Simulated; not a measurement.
**Ga in Al(100), 2x2: scattering by a point defect**

Wanted: the reflection from a plane of defects, Ga in Al(100), 2x2, and the resistivity it implies.

Calculated with an electronic-structure code; plane-wave DFT, PBE, PAW files; ballistic transport by layer matching (Landauer), zero bias; PAW set soft_1, in the first sound run; inputs show where later runs differ.

### Step 1. The structure

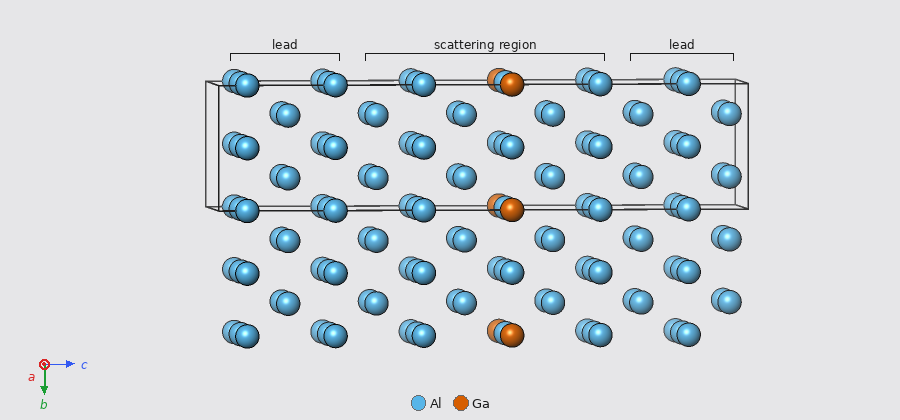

Start, viewed from the side, with the c axis across the page; aluminium blue, gallium orange. 1×2×1 cells are drawn. Some periodic images of atoms are drawn too.

The cell holds 48 atoms: 47 Al and 1 Ga. Its edges and angles: a = 5.725 Å, b = 5.725 Å, c = 24.288 Å, α = 90.0°, β = 90.0°, γ = 90.0°. It derives from Al. Regions: lead, 24 atoms (24 Al); scattering region, 24 atoms (23 Al and 1 Ga). The structure is stacked along c, and the current runs across the ab planes.

### Step 2. Transmission at ideal sites

The defect sits in one plane of the supercell, all atoms on ideal sites; the layers about the cell's end are the lead. The mesh across the current, 10×10, is finer than the density's, because channels open and close sharply across the zone. Energies from -0.1 to 0.1 eV in steps of 0.05 eV are too few for the program's thermal sum, so it prints no conductance; for a metal the transmission near the Fermi level serves, at a fraction of the cost.

input.yaml

```yaml
crystal:
  lattice:
    - [5.7246940741, 0.0, 0.0]
    - [0.0, 5.7246940741, 0.0]
    - [0.0, 0.0, 24.28782]
  atoms:
    - { symbol: Al, position: [0.0, 0.0, 0.0416666667] }
    - { symbol: Al, position: [0.0, 0.5, 0.0416666667] }
    - { symbol: Al, position: [0.5, 0.0, 0.0416666667] }
    - { symbol: Al, position: [0.5, 0.5, 0.0416666667] }
    - { symbol: Al, position: [0.25, 0.25, 0.125] }
    - { symbol: Al, position: [0.25, 0.75, 0.125] }
    - { symbol: Al, position: [0.75, 0.25, 0.125] }
    - { symbol: Al, position: [0.75, 0.75, 0.125] }
    - { symbol: Al, position: [0.0, 0.0, 0.2083333333] }
    - { symbol: Al, position: [0.0, 0.5, 0.2083333333] }
    - { symbol: Al, position: [0.5, 0.0, 0.2083333333] }
    - { symbol: Al, position: [0.5, 0.5, 0.2083333333] }
    - { symbol: Al, position: [0.25, 0.25, 0.2916666667] }
    - { symbol: Al, position: [0.25, 0.75, 0.2916666667] }
    - { symbol: Al, position: [0.75, 0.25, 0.2916666667] }
    - { symbol: Al, position: [0.75, 0.75, 0.2916666667] }
    - { symbol: Al, position: [0.0, 0.0, 0.375] }
    - { symbol: Al, position: [0.0, 0.5, 0.375] }
    - { symbol: Al, position: [0.5, 0.0, 0.375] }
    - { symbol: Al, position: [0.5, 0.5, 0.375] }
    - { symbol: Al, position: [0.25, 0.25, 0.4583333333] }
    - { symbol: Al, position: [0.25, 0.75, 0.4583333333] }
    - { symbol: Al, position: [0.75, 0.25, 0.4583333333] }
    - { symbol: Al, position: [0.75, 0.75, 0.4583333333] }
    - { symbol: Ga, position: [0.0, 0.0, 0.5416666667] }
    - { symbol: Al, position: [0.0, 0.5, 0.5416666667] }
    - { symbol: Al, position: [0.5, 0.0, 0.5416666667] }
    - { symbol: Al, position: [0.5, 0.5, 0.5416666667] }
    - { symbol: Al, position: [0.25, 0.25, 0.625] }
    - { symbol: Al, position: [0.25, 0.75, 0.625] }
    - { symbol: Al, position: [0.75, 0.25, 0.625] }
    - { symbol: Al, position: [0.75, 0.75, 0.625] }
    - { symbol: Al, position: [0.0, 0.0, 0.7083333333] }
    - { symbol: Al, position: [0.0, 0.5, 0.7083333333] }
    - { symbol: Al, position: [0.5, 0.0, 0.7083333333] }
    - { symbol: Al, position: [0.5, 0.5, 0.7083333333] }
    - { symbol: Al, position: [0.25, 0.25, 0.7916666667] }
    - { symbol: Al, position: [0.25, 0.75, 0.7916666667] }
    - { symbol: Al, position: [0.75, 0.25, 0.7916666667] }
    - { symbol: Al, position: [0.75, 0.75, 0.7916666667] }
    - { symbol: Al, position: [0.0, 0.0, 0.875] }
    - { symbol: Al, position: [0.0, 0.5, 0.875] }
    - { symbol: Al, position: [0.5, 0.0, 0.875] }
    - { symbol: Al, position: [0.5, 0.5, 0.875] }
    - { symbol: Al, position: [0.25, 0.25, 0.9583333333] }
    - { symbol: Al, position: [0.25, 0.75, 0.9583333333] }
    - { symbol: Al, position: [0.75, 0.25, 0.9583333333] }
    - { symbol: Al, position: [0.75, 0.75, 0.9583333333] }
kpoints:
  mp_grid: { grid: [4, 4, 1] }
hamiltonian:
  xc: pbe
  pseudopotentials: { kind: paw, paw: { folder: soft_1 } }
scf:
  occupations: { method: fermi_dirac, width: 0.1 }
output:
  transmission: { leads: [[0, 4]], kmesh: [10, 10], e_range: [-0.1, 0.1], de: 0.05 }
  write_potential: true
  write_density: true
  volumetric_format: npy
  elf: true
```

The run is started by

```bash
> dft run input.yaml --threads 4 --pin off --max-ram 15360MiB --backend cpu --events-out ev --progress --plain --runs-dir out
```

Numbers of over 12 decimals in the logs are rounded to 6 here.

What it wrote:

```text
Engine: dft, aarch64-unknown-linux-gnu
Pseudopotentials: kind: paw
Pseudopotential: Al, paw, valence charge 3, recommended cutoff 420 eV (normal), soft_1/Al.paw
Pseudopotential: Ga, paw, valence charge 13, recommended cutoff 420 eV (normal), soft_1/Ga.paw
Functional definition: PBE
  parameter kappa = 0.804
  parameter beta = 0.066725
  exchange = pbe_x(kappa = kappa, mu = beta*pi^2/3)
  correlation = pbe_c(beta = beta)
Crystal: 48 atoms, lattice volume = 795.963 Å³
Basis set: ecut = 420 eV, 15629 PW (Γ)
Bands: 125, of which v1, the nominal top of the filled ones, is band 77 counted from 1 (76 counted from 0)
Symmetry: 16 space group operations
Space group: P4/mmm (ITA 123), of the structure as read, at distance tolerance 9.3e-5 Å
k-points: 6 of 16
Non-local potential: Al, projectors of the file, l = 0: 2, l = 1: 2, l = 2: 1
Non-local potential: Ga, projectors of the file, l = 0: 2, l = 1: 2, l = 2: 3, l = 3: 1
PAW form: soft (Blöchl's): semilocal exchange-correlation on the pseudo side does not see the compensation charge
PAW one-centre angular grid: Al, 110 points (default); XC on 64 Gauss nodes
PAW one-centre angular grid: Ga, 590 points (default); XC on 64 Gauss nodes
Initial density: superposition of atomic densities (chi_scale 0.1, normalization cell, long waves kept (reshape's long-wave potential 0.54 eV rms))
Initial wavefunctions: pseudopotential atomic-orbital guess
Functional: x = pbe(κ = 0.804, μ = 0.219515), c = pbe(β = 0.066725)
SCF iter   1: F=—  HF=-29050.792221 eV  |F-HF|=—  |Δ(HF+E_count)|=         —  Δρ=2.77e-2  dr2=2.16e2  ethr=3.10e-3  ⟨swp⟩=6.2  Hψ=3494  notcnv=0  defer=16
preconditioner: auto → Kerker (q_TF=auto, 2.075 Å⁻¹)  [metal: Δε(μ)=0.007 eV  Ē_g=7.162 eV  σ=0.100 eV  W_gap=0.02  n_scr=112 (ndim 8)  ℏωp=16.3 eV  f_vac=0.000  D(μ)=24.93/eV (n_scr^D=166)]
SCF iter   2: F=—  HF=-29047.343550 eV  |F-HF|=—  |Δ(HF+E_count)|=    3.45e0  Δρ=1.67e-2  dr2=4.41e1  ethr=3.10e-3  ⟨swp⟩=3.0  Hψ=1635  notcnv=0  defer=57
SCF iter   3: F=—  HF=-29045.956679 eV  |F-HF|=—  |Δ(HF+E_count)|=    1.39e0  Δρ=6.86e-3  dr2=1.06e0  ethr=3.10e-3  ⟨swp⟩=3.0  Hψ=1690  notcnv=0  defer=58
SCF iter   4: F=—  HF=-29045.689380 eV  |F-HF|=—  |Δ(HF+E_count)|=   2.67e-1  Δρ=2.61e-3  dr2=5.96e-2  ethr=6.90e-4  ⟨swp⟩=3.2  Hψ=1562  notcnv=0  defer=62
SCF iter   5: F=—  HF=-29045.661252 eV  |F-HF|=—  |Δ(HF+E_count)|=   2.81e-2  Δρ=3.66e-4  dr2=2.15e-2  ethr=3.87e-5  ⟨swp⟩=2.0  Hψ=715  notcnv=0  defer=62
SCF iter   6: F=—  HF=-29045.660265 eV  |F-HF|=—  |Δ(HF+E_count)|=   9.87e-4  Δρ=6.40e-5  dr2=3.41e-4  ethr=1.39e-5  ⟨swp⟩=1.0  Hψ=684  notcnv=0  defer=62
SCF iter   7: F=—  HF=-29045.660272 eV  |F-HF|=—  |Δ(HF+E_count)|=   6.79e-6  Δρ=2.25e-5  dr2=1.16e-5  ethr=2.21e-7  ⟨swp⟩=2.3  Hψ=1019  notcnv=0  defer=62
SCF iter   8: F=—  HF=-29045.660294 eV  |F-HF|=—  |Δ(HF+E_count)|=   2.29e-5  Δρ=3.84e-6  dr2=5.55e-6  ethr=7.55e-9  ⟨swp⟩=2.0  Hψ=1054  notcnv=0  defer=63
SCF iter   9: F=—  HF=-29045.660294 eV  |F-HF|=—  |Δ(HF+E_count)|=   5.15e-8  Δρ=1.10e-6  dr2=1.24e-7  ethr=3.60e-9  ⟨swp⟩=1.0  Hψ=684  notcnv=0  defer=63
SCF iter  10: F=-29045.660294 eV  HF=-29045.660294 eV  |F-HF|=4.35e-9  |Δ(HF+E_count)|=  1.27e-10  Δρ=2.74e-7  dr2=4.69e-9  ethr=6.49e-11  ⟨swp⟩=18.5  Hψ=2958  notcnv=0
SCF 1 converged in 10 iterations: F = -29045.660294 eV  dr2 = 4.69e-9
  greatest PAW one-centre occupation: 0.994 electrons in one spin orbital (limit 2), on the Ga atom at site 24 (counted from 0), in its partial waves of l = 2
transmission: 68 of 651 steps passed
transmission: 138 of 651 steps passed
[...]
transmission: 651 of 651 steps passed
SCF converged after 10 iterations
Free energy (F): -29045.660294 eV
Harris-Foulkes:  -29045.660294 eV  (|F-HF|=4.35e-9)
Internal energy: -29044.916426 eV  (E = F + TS)
E sigma→0 (E₀):  -29045.288360 eV
Entropy (-TS):   -0.743868 eV (-15.497 meV/atom)
Fermi energy:    7.854274 eV
--- Per-component energies (eV) ---
  E_band       = 442.015266
  E_kinetic    = 1166.673897
  E_local      = -2408.251606  (includes V_loc(G=0)·N_el)
  E_nonlocal   = 373.727435
  E_hartree    = 1649.913158
  E_xc         = -1833.483631
  E_vxc        = -1425.420202  (∫ρ·V_xc dr)
  E_paw        = -24049.600900  (= ΣΔE_a)
  E_vpaw       = -564.543956  (= ΣTr[D̂ρ^β])
  E_aug_tail   = -0.000344  (compensation charges beyond the density's cutoff)
  E_ewald      = -3943.894437
  E_smearing   = -0.743868  (= −TS)
  E_closure    = -0.000000  (closes the sum)
  Σ components = -29045.660294   (vs F -29045.660294, Δ=0.00e0)
--- Band table (eV; the first three rows and the last of 6) ---
  k-point 0: bands = [... 73 lower, 7.1403, 7.1606, 7.2462, 7.2580, 7.2582, 7.2582, 7.2751, 7.3048, ... 44 higher]
  k-point 1: bands = [... 73 lower, 7.4975, 7.5188, 7.5217, 7.5575, 7.5757, 7.5832, 8.1815, 8.2256, ... 44 higher]
  k-point 2: bands = [... 73 lower, 7.6103, 7.6200, 7.6356, 7.6436, 8.2558, 8.2801, 8.2882, 8.2923, ... 44 higher]
  k-point 5: bands = [... 73 lower, 8.1310, 8.1375, 8.1562, 8.1926, 8.4795, 8.7751, 8.7751, 8.7852, ... 44 higher]
--- Transmission ---
  basis      : 293 plane waves across, 31 finite elements along
  points     : 21, standing for a mesh of 10 x 10
  energies   : 5 from -0.100000 to 0.100000 eV about the Fermi level, 0.050000 eV apart; the leads are filled to 0.000000 eV, and channels, transmission and decay are at 0.000000 eV
  crystal 0  : Al4, at the sites [0, 4], period 2.0240 Å, over 22.26 Å; its Hamiltonian steps by up to 6.8 meV
    offset         : up to 0.0000 Å between an atom of the period and one for which it stands
    channels       : 6.130000e0 a spin
    conductance    : none, the energies end too early or step too widely for 300 K: set another output.transmission.e_range or a lower de, or, where they end at an eighth of basis.ecutwfc, a higher one
  junction   : crystal 0 to crystal 0, 1.33 to 23.59 Å
    transmission   : 6.002544e0 a spin
    conductance    : none, the energies end too early or step too widely for 300 K: set another output.transmission.e_range or a lower de, or, where they end at an eighth of basis.ecutwfc, a higher one
```

Run time: 4 min. Hardware: 4 threads of Arm Neoverse V1, shared host; peak memory 2.5 GiB.

This step gave:

```yaml
free_energy: -29045.6603 eV
energy_at_zero_smearing: -29045.2884 eV
fermi_energy: 7.854 eV
cell_area: 32.77 Å²
transmission_per_spin_nearest_the_fermi_level: 6.003
open_channels_per_spin_nearest_the_fermi_level: 6.13
step_of_the_lead_s_potential: 6.8 meV
```

Per spin. Transmission, zone mean against energy, zero at the Fermi level:

```
energy (eV)  transmission, zone mean
    -0.1000                     6.05
    -0.0500                     6.08
     0.0000                     6.00
     0.0500                     6.12
     0.1000                     6.25
```

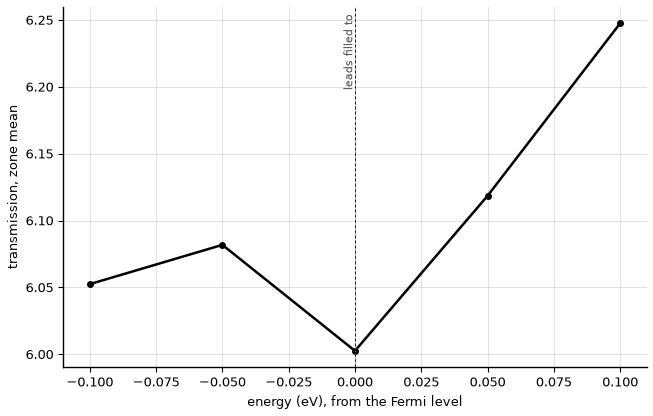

Transmission, zone mean against energy.

Per spin. Table of open channels, zone mean, lead by energy, zero at the Fermi level:

```
energy (eV)  open channels, zone mean, lead
    -0.1000                            6.21
    -0.0500                            6.21
     0.0000                            6.13
     0.0500                            6.29
     0.1000                            6.37
```

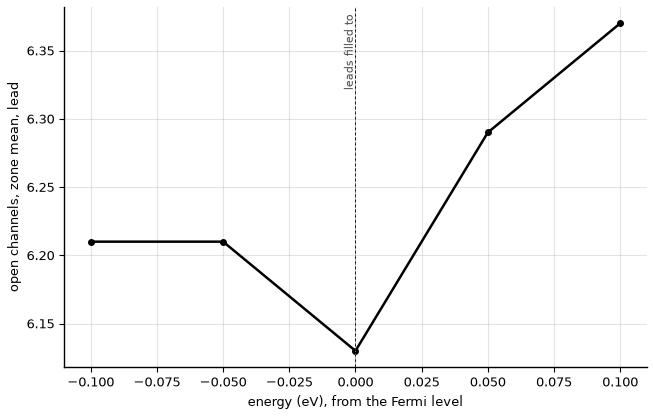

Open channels, zone mean, lead, plotted against energy.

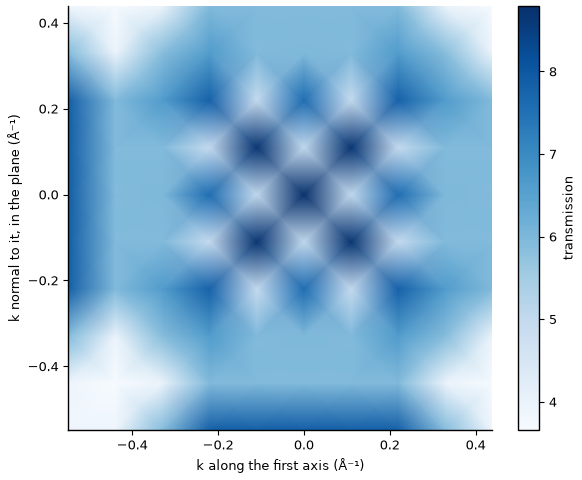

Transmission over k1 and k2. At 0.0000 eV from the Fermi level.

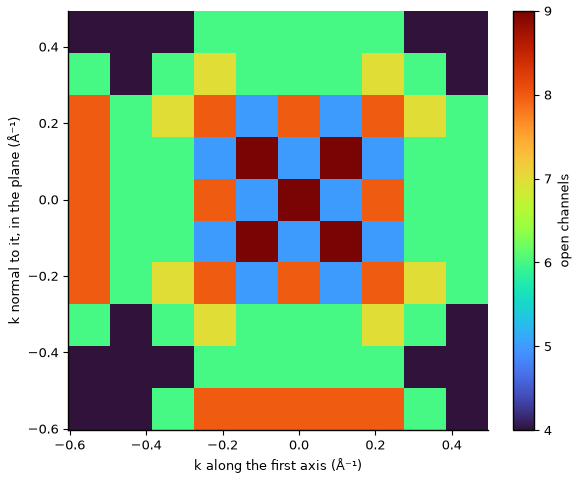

Open channels over k1 and k2. At 0.0000 eV from the Fermi level.

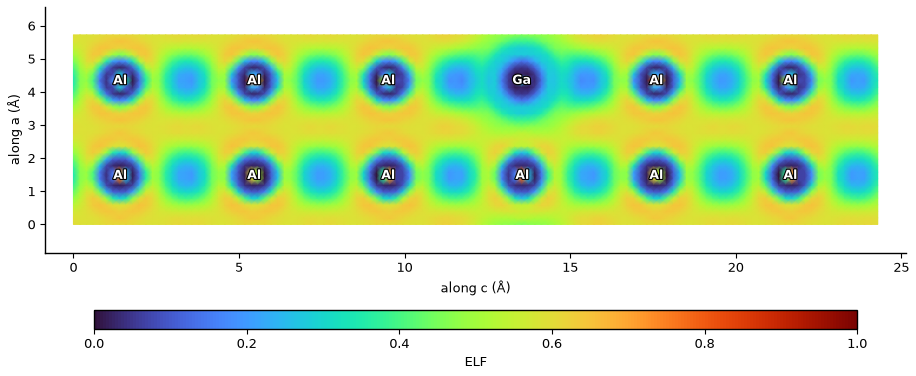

ELF in the ca plane at fractional y = 0.000, with atoms of Al and Ga within 0.2 Å of it. It is the smooth field of the valence electrons, not physical close to the nuclei. The map starts off the cell's origin, so that atoms lie inside it.

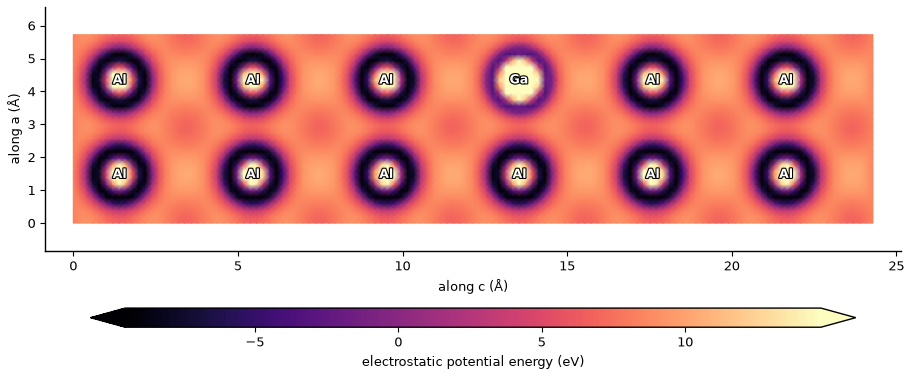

Electrostatic potential energy in the ca plane at fractional y = 0.000, with atoms of Al and Ga within 0.2 Å of it. With pseudopotentials it is smooth inside the atoms' cores, unlike the true potential. The map starts off the cell's origin, so that atoms lie inside it.

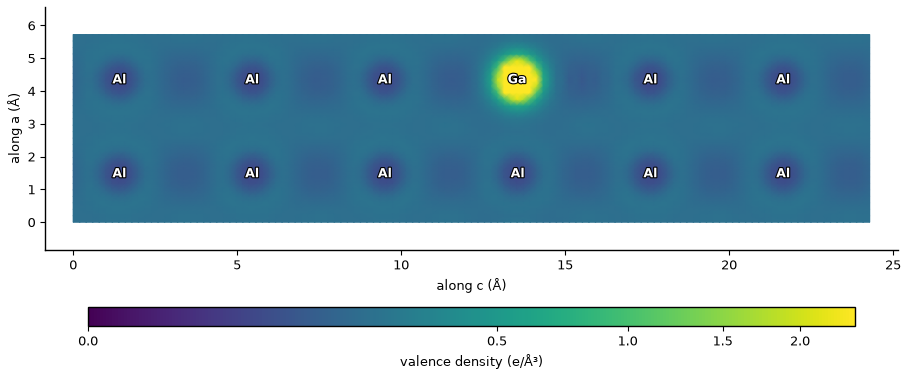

Valence density in the ca plane at fractional y = 0.000, with atoms of Al and Ga within 0.2 Å of it. It is the smooth field of the valence electrons, not physical close to the nuclei. The map starts off the cell's origin, so that atoms lie inside it. The colour scale is stretched toward low values.

Over the solved energies the transmission per spin lies between 6.00 and 6.25, out of 6.24 channels of the lead on average (up to 6.37).

### Step 3. Resistance at ideal sites

This step: plane-wave DFT, PBE, PAW files; ballistic transport by layer matching (Landauer), zero bias; area resistance of the defect plane and resistivity an atomic per cent; PAW set soft_1.

Numbers from this step:

```yaml
area_resistance: 0.01598 fΩ m²
t_over_the_leads_mean_channel_count: 0.9771
resistivity_per_at_scaled_from_this_dense_plane_with_the_factor_3_over_4_for_isotropic_scattering: 0.2369 µΩ cm
```

Averaged over the energies near the Fermi level, 97.7 % of the channels pass, which makes 0.0160 fΩ m².

By hand, with T and the leads' channels N averaged over the energies near the Fermi level: RA = A (h/2e²)(1/T − 1/N) = 32.77×10⁻²⁰ m² × 12 906 Ω × (1/6.068 − 1/6.21) = 0.0160 fΩ m². Per atomic per cent: RA × A / V_atom × 0.01 × 3/4 = 0.237 µΩ cm, with the host's V_atom = 16.58 Å³.

(Part 1 of 2 ends here.)

[Logs are printed without paths, hosts, clocks, repeated set-up lines and the standing remarks that a program may print on its own settings, such as how far it seeks lower states.]

[Hosts, paths, dates, database ids (printed as entryN), source tags and the programs' standing remarks are cut or masked in the printed files.]
